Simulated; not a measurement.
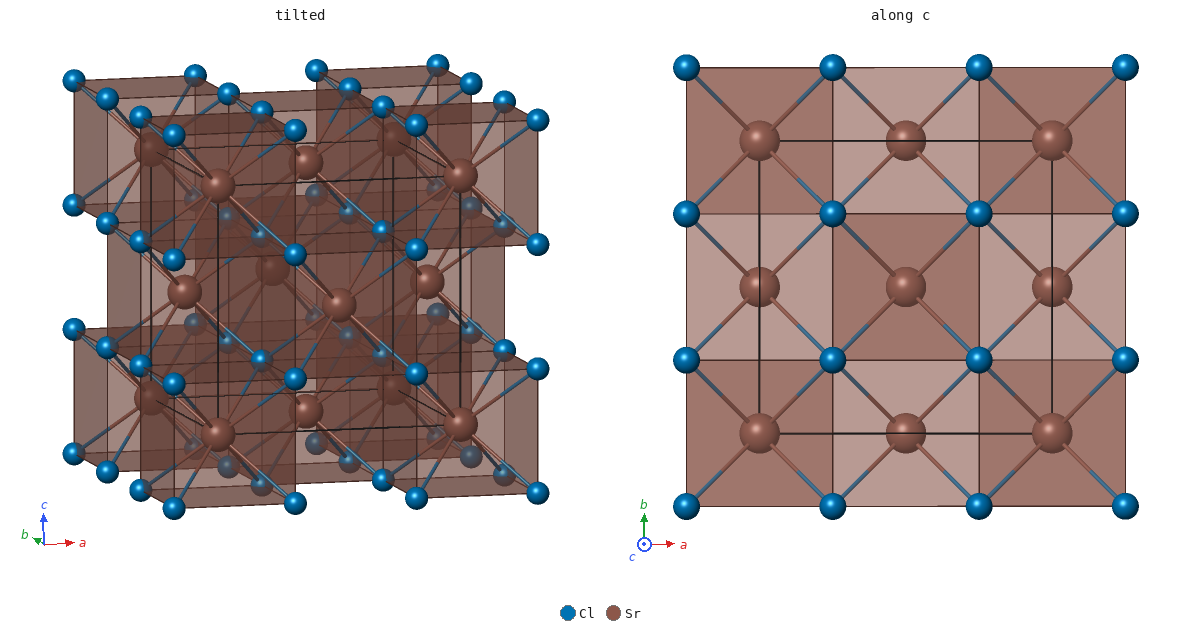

Crystal structure, polyhedral style, seen slightly off an axis and along the c axis. One drawn cell (a repeat of the simulation cell) is framed, with atoms on its boundary repeated. Some atoms of the next cells are drawn as well.

SrCl2, a = 6.826 Å, b = 6.826 Å, c = 6.826 Å, α = 89.97°, β = 89.97°, γ = 89.97°. Within 0.01 Å the space group is Fm-3m (No. 225), face-centred cubic: fluorite (CaF₂ type). The initial geometry was a structure type filled with these elements by a generator (whether the compound takes this form wasn't checked). The cell was then strained or its atoms displaced on purpose. An electronic-structure calculation with the program was run on it.

This one geometry was computed with an electronic-structure code (DFT, plane waves, PAW) at three levels of theory: r2SCAN, HSE06 and PBE.

Question: How does the band gap change with the level of theory?

Answer: PBE: a gap of 5.47 eV, direct; r2SCAN: a gap of 5.94 eV, direct; HSE06: a gap of 6.79 eV, direct.

Question: Collect the results in a table.

Answer:
| level | cutoff (eV) | k-mesh of the run's cell | gap (eV) | pressure (GPa) |
| --- | --- | --- | --- | --- |
| r2SCAN | 500 | 6×6×6 | 5.94 | 3.3 |
| HSE06 | 420 | 4×4×4 | 6.79 | 3.4 |
| PBE | 420 | 6×6×6 | 5.47 | 3.9 |

Gaps are taken on the k-mesh, the band path or extra points of each run.

Wall times with 3 atoms in the input: PBE single point, 1.1 s; r2SCAN single point, 2.3 s; HSE06 single point, 21 s. They ran on 4 threads (processor not recorded). This isn't a like-for-like benchmark. The program was a development build.
